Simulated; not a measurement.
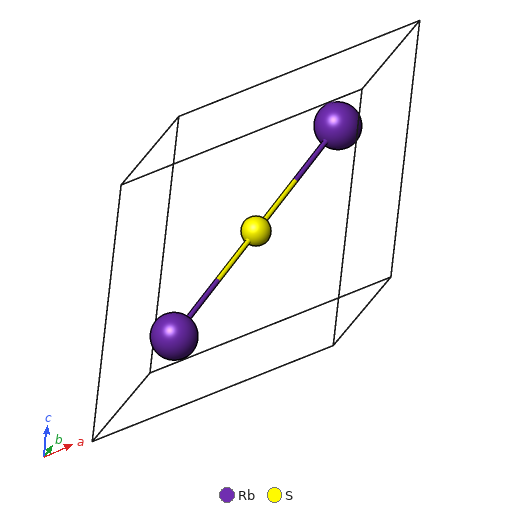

System: Rb₂S, space group Fm-3m (No. 225) (cell built by us, not taken from a database). The picture shows the cell.

Input file:
```
crystal:
  lattice:
    - [0.0, 3.9165076047, 3.9165076047]
    - [3.9165076047, 0.0, 3.9165076047]
    - [3.9165076047, 3.9165076047, 0.0]
  atoms:
    - { symbol: Rb, position: [0.75, 0.75, 0.75] }
    - { symbol: Rb, position: [0.25, 0.25, 0.25] }
    - { symbol: S, position: [0.5, 0.5, 0.5] }
basis:
  ecutwfc: 420
kpoints:
  mp_grid: { grid: [6, 6, 6] }
hamiltonian:
  xc: pbe
scf:
  occupations: { method: fixed }
output:
  forces: true
  stress: true
  eigenvalues: true
elastic:
  mode: relaxed_ion
  stencil: two_point
```

Command:
```bash
dft run input.yaml --threads 1 --pin off --max-ram 2048MiB --backend cpu --events-out ev --progress --plain --runs-dir out
```

Calculation: elastic stress-strain coefficients at zero temperature from small strains of the given cell, Voigt order xx yy zz yz xz xy, Cartesian axes of the cell vectors; plane waves with PAW datasets, Γ-centred k mesh. Level: PBE, no spin polarisation.

```
         setting    value
     wave cutoff   420 eV
          k mesh    6×6×6
     occupations    fixed
            ions  relaxed
strain amplitude    0.002
```

Describe the result: the Young's modulus as a surface whose radius and colour give its value in each direction.

Over all directions E runs from 16.4 to 25.0 GPa, a ratio of 1.52. E is 25.0 GPa along x, y and z alike, and 16.4 GPa along the body diagonal x + y + z. The Hill averages are K = 15.7 GPa and G = 7.5 GPa, Poisson's ratio 0.29; K/G = 2.09.

Stiffness matrix C (GPa), Voigt order:
```
      xx    yy    zz   yz   xz   xy
xx  29.2   8.9   8.9  0.0  0.0  0.0
yy   8.9  29.2   8.9  0.0  0.0  0.0
zz   8.9   8.9  29.2  0.0  0.0  0.0
yz   0.0   0.0   0.0  6.2  0.0  0.0
xz   0.0   0.0   0.0  0.0  6.2  0.0
xy   0.0   0.0   0.0  0.0  0.0  6.2
```

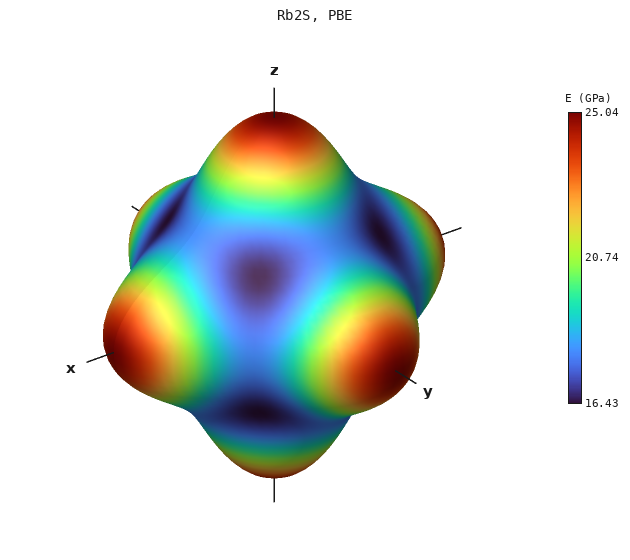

Timing: the PBE elastic-constant run behind this (3 atoms in its input) took 30 s of wall time on one thread of Arm Neoverse V2, with a peak memory of 0.41 GiB. The host was shared with other jobs. The program was a development build.
